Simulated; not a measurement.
System: CdI2-type SnCl$_{2}$, space group P-3m1, 3 atoms in the cell, relaxed with r2SCAN+rVV10; a = 4.230 Å, c = 5.734 Å (hexagonal axes). Starting point: PBE, built-in PAW set, no spin polarisation, no spin-orbit coupling, 6×6×4 k mesh, 420 eV cutoff, fixed occupations. Many-body step: G0W0 with empty bands 265, screening cutoff 120 eV and frequency treatment contour deformation.

In PBE the smallest gap over these k points is 2.04 eV, with direct gaps of 2.50 eV at A, 3.49 eV at M and 4.03 eV at H.

What does G0W0 give?

Over the k points that were corrected, the smallest gap goes from 2.04 eV in PBE (H to A) to 3.22 eV in G0W0 (H to A), a change of +1.18 eV (+58 %). Counted from the valence top, the lowest empty level moves by +1.18 eV at A, +1.30 eV at M and +1.41 eV at H; over the 18 points that were corrected the shifts run from +1.18 to +1.47 eV: a spread of 0.29 eV on a mean of 1.31 eV, so one scissor shift describes this level only roughly. Only two empty levels a point were corrected, so a higher one could drop under them. The top filled level also moves against the valence top, by −0.16 eV at Γ. Down to 2.5 eV under the top, the filled levels drop by about 0.07 eV more for each eV of depth, so the valence band is stretched by about 7 %.

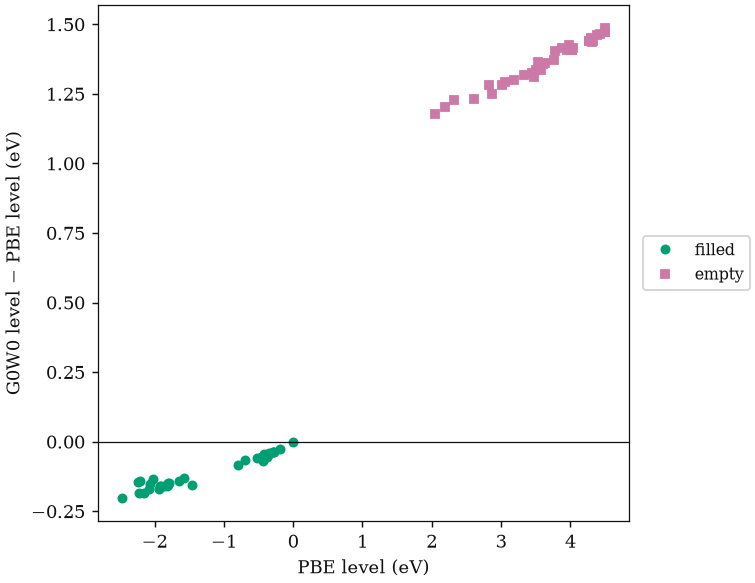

Change of each level from PBE to G0W0 against its PBE energy, both sets counted from their own valence top.

```
k point  PBE direct gap (eV)  G0W0 direct gap (eV)
      A                 2.50                  3.74
      M                 3.49                  4.85
      H                 4.03                  5.44
```

Spin-orbit coupling is left out, which matters for Sn. The cell was built by a generator and needn't be a form met in nature. Bands, cutoffs and mesh are finite, so these values aren't at the basis limit.

Time and hardware: the run behind this (3 atoms in its input) took 7.6 min (wall time) on 2 threads of Arm Neoverse V1, with a peak memory of 0.82 GiB. The command was `dft run input.yaml --threads 2 --pin off --max-ram 2211MiB --backend cpu --events-out ev --progress --plain --runs-dir out`. The host was shared with other jobs. The program was a development build.
